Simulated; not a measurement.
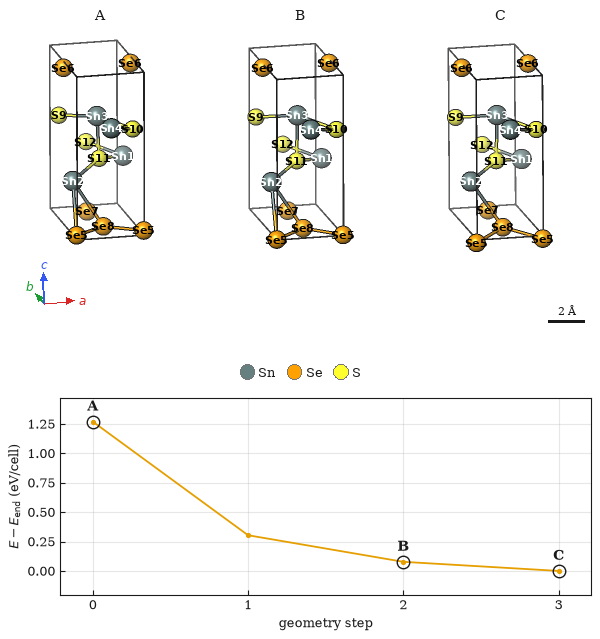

Frames of a relaxation of crystalline SnSeS (a generated structure, set up in P1) (coarse preliminary run), marked on the history of the run. A ball-and-stick model of the cell of the calculation, seen slightly off an axis.

Computed with DFT PBE, scalar-relativistic, plane waves, PAW. Settings: plane-wave cutoff 420 eV; k-point mesh 6 × 4 × 4; occupations gaussian; smearing width 0.2 eV; no spin polarisation; cell and atoms relaxed; force threshold 0.025 eV/Å; at most 60 steps.

### What happens along the run?

The run was cut off at its time limit before it had confirmed the relaxation, so the last structure need not be the relaxed one. After 3 geometry steps the energy has fallen by 1.269 eV per cell of the calculation. The largest force component goes from 1.8 to 0.22 eV/Å. Pressure: 1.86 GPa at the start and 0.19 GPa at the end. The atom that moves furthest relative to the cell is Se5 (0.43 Å along −c). Largest moves by element: Se 0.43 Å, S 0.34 Å, Sn 0.20 Å. The volume changes by −3.0 %, with a 3.916 → 3.862 Å (−1.4 %), b 7.928 → 7.919 Å (−0.1 %), c 9.554 → 9.404 Å (−1.6 %), α 89.4° → 89.9°, β 88.7° → 89.3°, γ 89.5° → 90.1°. Among the contacts that change: Sn2–Se5 3.343 → 3.680 Å, Sn2–S12 3.077 → 2.751 Å, Sn1–S11 2.394 → 2.688 Å, Sn3–S10 2.458 → 2.742 Å. Bond angles that change, for instance: S11–Sn1–S12 77.3° → 87.8°, Sn1–S11–Sn1 99.0° → 89.5°, S11–Sn1–S11 99.0° → 89.5°. The space group stays P1 (No. 1). From step 0 to 2: S10 moves most (0.31 Å), volume −2.5 %, energy −1.191 eV per cell of the calculation. From step 2 to 3: Se5 moves most (0.20 Å), volume −0.5 %, energy −77.5 meV per cell of the calculation.

Cost: the PBE cell relaxation behind this (12 atoms in its input) was stopped at its time limit after 5.7 min of wall time on one thread of Intel Xeon 6975P-C (Granite Rapids), with a peak memory of 1.1 GiB. The command was `dft run input.yaml --threads 1 --pin off --max-ram 2560MiB --backend cpu --events-out ev --progress --plain --runs-dir out`. The host was shared with other jobs. The program was a development build.
